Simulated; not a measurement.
# CoO: one change and its effect

System: CoO (F-43m, 2 atoms in the cell).
Method of run A: DFT PBEsol+U, scalar-relativistic, plane waves, PAW, Ueff = 5 eV on Co d, spin-polarised.

The structure was built on a prototype by a generator; it need not be a known phase. Text and figures count atoms from 1; the logs count them from 0 in places.

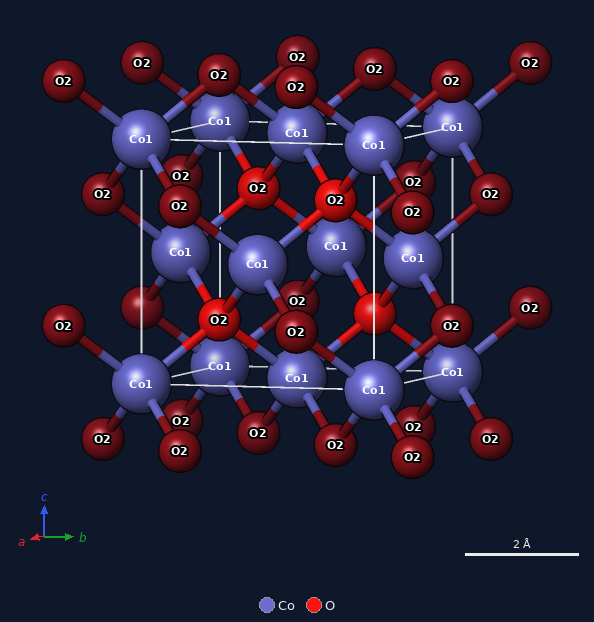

Fig. 1: The structure as given in the input (ball-and-stick view of the cell 4 times as large as that of the calculation, set on its symmetry axes, seen at an oblique angle; neighbours outside the cell are drawn fainter; atoms are numbered from 1 in the order of the input). An atom can appear more than once, as a periodic image. Near neighbours in the periodic cell (some may lie outside the picture): Co has 4 O at 1.88 Å; O has 4 Co at 1.88 Å.

Input file, run A:
```yaml
crystal:
  lattice:
    - [0.0, 2.174480496, 2.174480496]
    - [2.174480496, 0.0, 2.174480496]
    - [2.174480496, 2.174480496, 0.0]
  atoms:
    - { symbol: Co, position: [0.0, 0.0, 0.0], spin: 3.0 }
    - { symbol: O, position: [0.25, 0.25, 0.25] }
basis:
  ecutwfc: 420
kpoints:
  mp_grid: { grid: [16, 16, 16] }
hamiltonian:
  xc: pbesol
  hubbard: { sites: [{ species: Co, l: d, u_eff: 5.0 }] }
scf:
  occupations: { method: gaussian, width: 0.05 }
output:
  forces: true
  stress: true
  eigenvalues: true
  populations: true
magnetization:
  spin_polarized: true
```

Command:
```bash
dft run input.yaml --threads 1 --pin off --max-ram 2560MiB --backend cpu --events-out ev --progress --plain --runs-dir out
```

Hardware: 1 thread of Intel Xeon @ 2.70GHz, 189 GiB of memory available, shared host.

Output, shortened to warnings, some set-up lines, iterations and results (run A):
```
Basis set: ecut = 420 eV, 411 PW (Γ), exchange–correlation on 48×48×48 points (8 copies of the dense FFT grid, shifted against one another)
Symmetry: 24 space group operations
k-points: 145 of 4096 (time reversal used)
Initial density: superposition of atomic densities (chi_scale 0.1, normalization cell, long waves kept (reshape's long-wave potential 0.00 eV rms))
[...]
SCF iter   1: F=—  HF=-5650.369849 eV  |F-HF|=—  |Δ(HF+E_count)|=         —  Δρ=2.07e-1 (↑6.19e-2 ↓2.07e-1)  dr2=1.11e1  dr2_m=1.09e0  M=2.437 μB ∫|m|=2.437 μB  β_m=0.30  …
SCF iter   2: F=—  HF=-5649.392124 eV  |F-HF|=—  |Δ(HF+E_count)|=   9.78e-1  Δρ=5.08e-2 (↑4.13e-2 ↓5.08e-2)  dr2=4.86e-1  dr2_m=2.25e-1  M=3.000 μB ∫|m|=3.000 μB  β_m=1.00  …
SCF iter   3: F=—  HF=-5649.594291 eV  |F-HF|=—  |Δ(HF+E_count)|=   2.02e-1  Δρ=2.78e-2 (↑2.16e-2 ↓2.78e-2)  dr2=1.97e-1  dr2_m=8.68e-3  M=2.982 μB ∫|m|=2.984 μB  β_m=0.30  …
SCF iter   4: F=—  HF=-5649.909484 eV  |F-HF|=—  |Δ(HF+E_count)|=   3.15e-1  Δρ=1.92e-2 (↑9.92e-3 ↓1.92e-2)  dr2=2.40e-2  dr2_m=1.50e-2  M=2.965 μB ∫|m|=2.967 μB  β_m=1.00  …
SCF iter   5: F=—  HF=-5650.246995 eV  |F-HF|=—  |Δ(HF+E_count)|=   3.38e-1  Δρ=1.40e-2 (↑3.28e-3 ↓1.40e-2)  dr2=3.22e-2  dr2_m=5.75e-3  M=2.996 μB ∫|m|=3.000 μB  β_m=1.00  …
[... 15 lines ...]
SCF iter   1: F=—  HF=-5650.830277 eV  |F-HF|=—  |Δ(HF+E_count)|=         —  Δρ=8.73e-6 (↑6.95e-6 ↓8.73e-6)  dr2=5.73e-10  dr2_m=1.13e-8  M=3.000 μB ∫|m|=3.003 μB  …
SCF iter   2: F=—  HF=-5650.828080 eV  |F-HF|=—  |Δ(HF+E_count)|=   2.20e-3  Δρ=7.69e-4 (↑2.56e-4 ↓7.69e-4)  dr2=7.25e-5  dr2_m=1.73e-5  M=3.000 μB ∫|m|=3.003 μB  …
SCF iter   3: F=—  HF=-5650.830277 eV  |F-HF|=—  |Δ(HF+E_count)|=   2.20e-3  Δρ=3.47e-5 (↑2.04e-5 ↓3.47e-5)  dr2=3.49e-7  dr2_m=2.12e-8  M=3.000 μB ∫|m|=3.003 μB  …
SCF iter   4: F=-5650.830277 eV  HF=-5650.830277 eV  |F-HF|=2.46e-10  |Δ(HF+E_count)|=   7.29e-7  Δρ=1.05e-6 (↑1.05e-6 ↓5.95e-7)  dr2=3.01e-10  dr2_m=3.16e-11  M=3.000 μB …
SCF 2 converged in 4 iterations: F = -5650.830277 eV  dr2 = 3.01e-10
an SCF along what the orbitals of the run's state read of its open shells (or to have them read: on a GPU, or by another smearing), with 20 of the crystal's symmetry operations given up (554 k-points in place of 145), reached no lower state that the run goes on to. This is no proof of a minimum
SCF converged after 19 iterations
Magnetization: 3.0000 μB (13.0000 up, 10.0000 down)
Absolute magnetization: 3.0014 μB (∫|ρ↑−ρ↓|, with the PAW one-centre terms)
Spin contamination: 0.0041 ħ² per cell (⟨S²⟩ above its minimum at these occupations)
Per-site moments (μB) at R_I (Å): [(2.3990948089513644, 0.776801581697537), (0.21013098015739823, 0.776801581697537)]
Free energy (F): -5650.830277 eV
Harris-Foulkes:  -5650.830277 eV  (|F-HF|=4.86e-9)
Internal energy: -5650.830277 eV  (E = F + TS)
E sigma→0 (E₀):  -5650.830277 eV
Fermi energy:    12.752929 eV
--- Per-component energies (eV) ---
  E_band       = -346.846904
  E_kinetic    = 623.361154
  E_local      = -3726.135722  (includes V_loc(G=0)·N_el)
  E_nonlocal   = 516.844626
  E_hartree    = 1539.006599
  E_xc         = -227.860951
  E_vxc        = -294.397674  (∫ρ·V_xc dr)
  E_hubbard    = 0.961663  (on-site DFT+U / exact-exchange correction)
  E_vhub       = -16.340739  (the Hubbard potential's part of the band-sum identity)
  E_paw        = -1639.529788  (= ΣΔE_a)
  E_vpaw       = -528.194618  (= ΣTr[D̂ρ^β])
  E_aug_tail   = 0.002383  (compensation charges beyond the density's cutoff)
  E_ewald      = -2737.703947
  E_core_change = 0.223707  (= ΣΔE_core)
  E_smearing   = -0.000000  (= −TS)
  E_closure    = 0.000000  (closes the sum)
  Σ components = -5650.830277   (vs F -5650.830277, Δ=0.00e0)
--- Forces (eV/Å), atoms counted from 1 ---
  atom   1  Co    -0.00000000     0.00000000    -0.00000000
  atom   2  O     -0.00000000    -0.00000000     0.00000000
  max |Σ_I F_I| component: 2.08e-17 eV/Å
--- Stress (GPa, compression-positive) ---
       33.006377       0.000000      -0.000000
       -0.000000      33.006377       0.000000
       -0.000000       0.000000      33.006377
  P = ⅓ Tr σ = 33.0064 GPa (330.064 kbar)
Occupation matrices written to [file]
--- Löwdin populations: 2 sites ---
  site symbol       q [e]    m [muB]
     0     Co     15.8307     2.6141
     1      O      7.0227     0.3425
  spilling = 0.006374 (of n_electrons = 23.000000)
```

For run B the input was changed thus:
```diff
-  hubbard: { sites: [{ species: Co, l: d, u_eff: 5.0 }] }
+  hubbard: { sites: [{ species: Co, l: d, u_eff: 3.0 }] }
```

How does run B compare with run A?

The total energies belong to different models, so their difference says nothing on which is more stable or more accurate. The gap of 0.43 eV on the mesh closes. The pressure goes from 33.01 to 26.87 GPa. U penalises partly filled orbitals: filled states of the shell move down and empty ones up, so the larger U gives the wider gap. On the same kind of shared host run B took about 0.24 times as long.

Output, shortened to warnings, some set-up lines, iterations and results (run B):
```
Basis set: ecut = 420 eV, 411 PW (Γ), exchange–correlation on 48×48×48 points (8 copies of the dense FFT grid, shifted against one another)
Symmetry: 24 space group operations
k-points: 145 of 4096 (time reversal used)
Initial density: superposition of atomic densities (chi_scale 0.1, normalization cell, long waves kept (reshape's long-wave potential 0.00 eV rms))
[...]
SCF iter   1: F=—  HF=-5651.906848 eV  |F-HF|=—  |Δ(HF+E_count)|=         —  Δρ=2.42e-1 (↑5.96e-2 ↓2.42e-1)  dr2=1.36e1  dr2_m=1.83e0  M=2.115 μB ∫|m|=2.115 μB  β_m=0.30  …
SCF iter   2: F=—  HF=-5650.592832 eV  |F-HF|=—  |Δ(HF+E_count)|=    1.31e0  Δρ=5.55e-2 (↑4.46e-2 ↓5.55e-2)  dr2=4.98e-1  dr2_m=2.60e-1  M=2.970 μB ∫|m|=2.970 μB  β_m=1.00  …
SCF iter   3: F=—  HF=-5650.623324 eV  |F-HF|=—  |Δ(HF+E_count)|=   3.05e-2  Δρ=2.53e-2 (↑2.32e-2 ↓2.53e-2)  dr2=1.69e-1  dr2_m=1.42e-2  M=2.908 μB ∫|m|=2.909 μB  β_m=0.30  …
SCF iter   4: F=—  HF=-5650.782226 eV  |F-HF|=—  |Δ(HF+E_count)|=   1.59e-1  Δρ=1.47e-2 (↑1.18e-2 ↓1.47e-2)  dr2=1.94e-2  dr2_m=1.05e-2  M=2.883 μB ∫|m|=2.885 μB  β_m=0.30  …
SCF iter   5: F=—  HF=-5650.925434 eV  |F-HF|=—  |Δ(HF+E_count)|=   1.43e-1  Δρ=1.53e-2 (↑9.64e-3 ↓1.53e-2)  dr2=1.38e-2  dr2_m=1.37e-2  M=2.861 μB ∫|m|=2.863 μB  β_m=0.54  …
SCF iter   6: F=—  HF=-5651.230060 eV  |F-HF|=—  |Δ(HF+E_count)|=   3.05e-1  Δρ=7.90e-3 (↑7.90e-3 ↓7.64e-3)  dr2=1.64e-2  dr2_m=3.90e-3  M=2.845 μB ∫|m|=2.847 μB  β_m=0.66  …
SCF iter   7: F=—  HF=-5651.274414 eV  |F-HF|=—  |Δ(HF+E_count)|=   4.44e-2  Δρ=1.91e-2 (↑1.04e-2 ↓1.91e-2)  dr2=6.96e-2  dr2_m=2.63e-2  M=2.968 μB ∫|m|=2.970 μB  β_m=0.50  …
SCF iter   8: F=—  HF=-5651.262765 eV  |F-HF|=—  |Δ(HF+E_count)|=   1.16e-2  Δρ=6.99e-3 (↑6.99e-3 ↓6.21e-3)  dr2=1.22e-3  dr2_m=7.87e-3  M=2.935 μB ∫|m|=2.937 μB  β_m=0.75  …
SCF iter   9: F=—  HF=-5651.267712 eV  |F-HF|=—  |Δ(HF+E_count)|=   4.95e-3  Δρ=8.15e-3 (↑1.98e-3 ↓8.15e-3)  dr2=1.23e-2  dr2_m=2.58e-3  M=2.952 μB ∫|m|=2.954 μB  β_m=0.75  …
SCF iter  10: F=—  HF=-5651.265919 eV  |F-HF|=—  |Δ(HF+E_count)|=   1.79e-3  Δρ=8.71e-4 (↑2.40e-4 ↓8.71e-4)  dr2=1.56e-4  dr2_m=2.55e-5  M=2.960 μB ∫|m|=2.962 μB  β_m=0.83  …
SCF iter  11: F=—  HF=-5651.265923 eV  |F-HF|=—  |Δ(HF+E_count)|=   4.16e-6  Δρ=1.80e-4 (↑1.62e-4 ↓1.80e-4)  dr2=6.08e-7  dr2_m=4.77e-6  M=2.961 μB ∫|m|=2.963 μB  β_m=0.92  …
SCF iter  12: F=—  HF=-5651.265930 eV  |F-HF|=—  |Δ(HF+E_count)|=   6.42e-6  Δρ=7.27e-5 (↑6.51e-5 ↓7.27e-5)  dr2=9.90e-8  dr2_m=8.13e-7  M=2.961 μB ∫|m|=2.963 μB  β_m=0.96  …
SCF iter  13: F=-5651.265930 eV  HF=-5651.265930 eV  |F-HF|=1.22e-9  |Δ(HF+E_count)|=   5.79e-7  Δρ=7.86e-6 (↑7.46e-6 ↓7.86e-6)  dr2=4.35e-9  dr2_m=9.46e-9  M=2.961 μB …
SCF 1 converged in 13 iterations: F = -5651.265930 eV  dr2 = 4.35e-9
SCF converged after 13 iterations
Magnetization: 2.9614 μB (12.9807 up, 10.0193 down)
Absolute magnetization: 2.9626 μB (∫|ρ↑−ρ↓|, with the PAW one-centre terms)
Spin contamination: 0.0071 ħ² per cell (⟨S²⟩ above its minimum at these occupations)
Per-site moments (μB) at R_I (Å): [(2.33160940654014, 0.776801581697537), (0.25929801660738827, 0.776801581697537)]
Free energy (F): -5651.265930 eV
Harris-Foulkes:  -5651.265930 eV  (|F-HF|=1.22e-9)
Internal energy: -5651.265245 eV  (E = F + TS)
E sigma→0 (E₀):  -5651.265588 eV
Entropy (-TS):   -0.000685 eV (-0.343 meV/atom)
Fermi energy:    12.694084 eV
--- Per-component energies (eV) ---
  E_band       = -339.890513
  E_kinetic    = 623.336079
  E_local      = -3726.781416  (includes V_loc(G=0)·N_el)
  E_nonlocal   = 516.593302
  E_hartree    = 1539.642504
  E_xc         = -227.775029
  E_vxc        = -294.292395  (∫ρ·V_xc dr)
  E_hubbard    = 0.775358  (on-site DFT+U / exact-exchange correction)
  E_vhub       = -9.505287  (the Hubbard potential's part of the band-sum identity)
  E_paw        = -1639.578175  (= ΣΔE_a)
  E_vpaw       = -528.527318  (= ΣTr[D̂ρ^β])
  E_aug_tail   = 0.002372  (compensation charges beyond the density's cutoff)
  E_ewald      = -2737.703947
  E_core_change = 0.223707  (= ΣΔE_core)
  E_smearing   = -0.000685  (= −TS)
  E_closure    = -0.000000  (closes the sum)
  Σ components = -5651.265930   (vs F -5651.265930, Δ=0.00e0)
--- Forces (eV/Å), atoms counted from 1 ---
  atom   1  Co     0.00000000     0.00000000     0.00000000
  atom   2  O     -0.00000000    -0.00000000     0.00000000
  max |Σ_I F_I| component: 7.52e-18 eV/Å
--- Stress (GPa, compression-positive) ---
       26.873137       0.000000      -0.000000
       -0.000000      26.873137       0.000000
       -0.000000       0.000000      26.873137
  P = ⅓ Tr σ = 26.8731 GPa (268.731 kbar)
Occupation matrices written to [file]
--- Löwdin populations: 2 sites ---
  site symbol       q [e]    m [muB]
     0     Co     15.8891     2.5152
     1      O      6.9624     0.4058
  spilling = 0.006453 (of n_electrons = 23.000000)
```

The two runs side by side:

```csv
quantity,run A,run B
outcome,converged,converged
free energy per atom (eV),−2825.4151,−2825.6330
gap on the mesh (eV),0.43,0.00
net moment of the cell (μB),3.00,2.96
absolute moment of the cell (μB),3.00,2.96
pressure (GPa),33.01,26.87
largest force (eV/Å),0.000,0.000
irreducible k-points,145,145
plane waves at Γ,411,411
SCF iterations,–,13
wall time (shared host),90 s,21 s
```

For both runs: The electronic state found may not be the lowest one. For run A: The cell is under a pressure of 33 GPa at this level, so it is not at its volume of zero pressure. For run B: The cell is under a pressure of 27 GPa at this level, so it is not at its volume of zero pressure.
